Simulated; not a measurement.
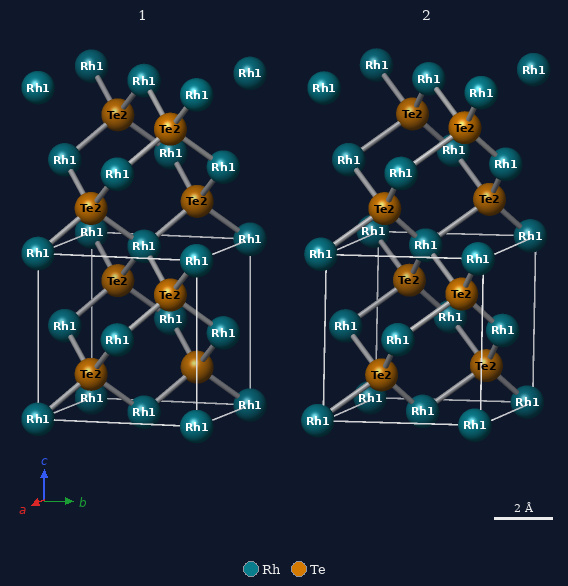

Two geometries of solid TeRh (built on the zincblende type): one is the relaxed structure, the other was perturbed away from it. A ball-and-stick model of the conventional cell (4 times the calculation's cell), repeated 1 × 1 × 2 with one cell outlined, seen slightly off an axis. Lengths and directions refer to the drawn axes.

Theory: DFT r2SCAN, scalar-relativistic, plane waves, PAW. Set-up: plane-wave cutoff 500 eV; k-point mesh 10 × 10 × 10; occupations gaussian; smearing width 0.05 eV; no spin polarisation.

### Which one is perturbed?

Structure 2 is the perturbed one. The cell is strained by +1.6 % along [1 −2 −3], −1.0 % roughly along [3 3 −1], −2.6 % along [1 −1 1] (volume −2.0 %) and atoms are displaced by 0.20 Å relative to the cell: Rh1 0.20 Å along −b, Te2 0.20 Å along +b. No relaxation follows. Near-neighbour distances before and after: Rh–Te 2.542 → 2.278 to 2.810 Å. The space group (tolerance 0.01 Å) goes from F-43m (No. 216) to P1 (No. 1). Energy change: +514 meV per atom. Pressure: 0.0 GPa before, 12.2 GPa after. The principal stresses (compression positive) are 37.9 GPa along [1 0 1], 5.5 GPa along b, −6.8 GPa along [1 0 −1]. The largest forces, 4.8 eV/Å, act on Rh1 and Te2; on Te2 it points roughly along −b. The forces point straight back along the displacements (cosine −0.98).

Run times: of two timed runs behind this (r2SCAN single point; inputs of 2 atoms), the shorter took 5.5 s of wall time and the longer 53 s, on 2 threads of Arm Neoverse V2. Launch command: `dft run input.yaml --threads 2 --pin off --max-ram 2662MiB --backend cpu --events-out ev --progress --plain --runs-dir out`. The hosts were shared with other jobs. The program was a development build.
